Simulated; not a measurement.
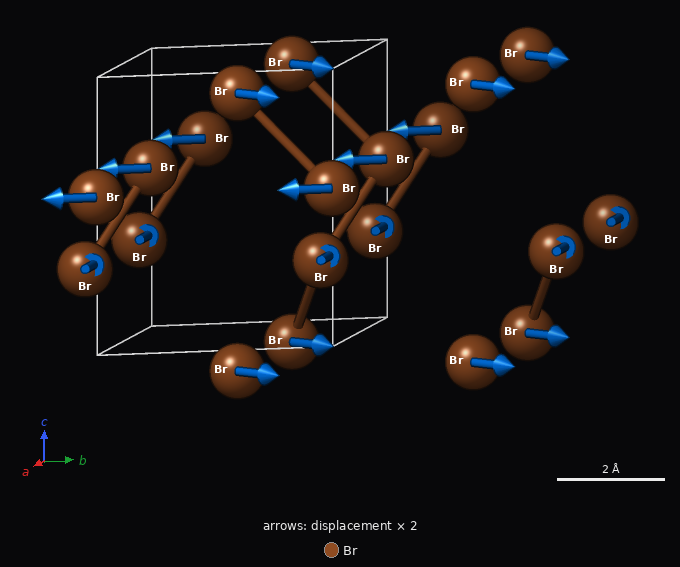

This is a relaxation of crystalline Br (built on the trigonal selenium_152 type) (coarse preliminary run). The starting structure is drawn; blue arrows show the displacements (the part carried along by the change of the cell is left out), magnified 2 times.

Style: ball-and-stick. Shown: the cell of the calculation, repeated 2 × 2 × 1 with one cell outlined, from a free direction.

Case: trigonal selenium type (P3_121, No. 152).

Computed with DFT r2SCAN, scalar-relativistic, plane waves, PAW.

Input
```yaml
crystal:
  lattice:
    - [4.6206975968, 0.0, 0.0]
    - [-2.3103487985, 4.0016415021, 0.0]
    - [0.0, 0.0, 5.2423361008]
  atoms:
    - { symbol: Br, position: [0.2254, 0.0, 0.3333333333] }
    - { symbol: Br, position: [0.0, 0.2254, 0.6666666667] }
    - { symbol: Br, position: [0.7746, 0.7746, 0.0] }
basis:
  ecutwfc: 500
kpoints:
  mp_grid: { grid: [6, 6, 4] }
hamiltonian:
  xc: r2scan
scf:
  occupations: { method: gaussian, width: 0.1 }
  lower_state_search: "off"
output:
  forces: true
  stress: true
  eigenvalues: true
relax:
  adjacent_minimum: "off"
  f_tol: 0.04
  max_steps: 70
  cell: { stress_tol: 0.4 }
```

> What did the optimiser do to the structure, and how much energy did it gain?

Over 13 accepted moves (17 points after the start) the energy falls by 744 meV per atom. Largest force component: 1.6 eV/Å at the start, 0.0049 eV/Å at the end. Pressure: 7.37 GPa at the start and 0.13 GPa at the end. The line search rejected the trial steps at points 11, 15 of the run, counted from 0. At 2 points the geometry stayed and the basis and grid were re-selected for the new cell (energy shift of 11.9 meV per atom at most each time). The largest moves relative to the cell, 0.54 Å, are those of Br1, Br2 and Br3. Br2 goes along −b. The drawn cell changes as follows: a = b 4.621 → 4.110 Å (−11.0 %), c 5.242 → 7.376 Å (+40.7 %); the volume changes by +11.3 %. Among the contacts that change: Br1–Br2 2.512 → 2.548 Å. Bond angles that change, for instance: Br2–Br1–Br3 103.1° → 153.7°. The space group stays P3_121 (No. 152). The run took about 3 core-minutes on a shared host.

Limits of the set-up: an odd number of electrons was run without spin polarisation, which fails if the electron would localise.
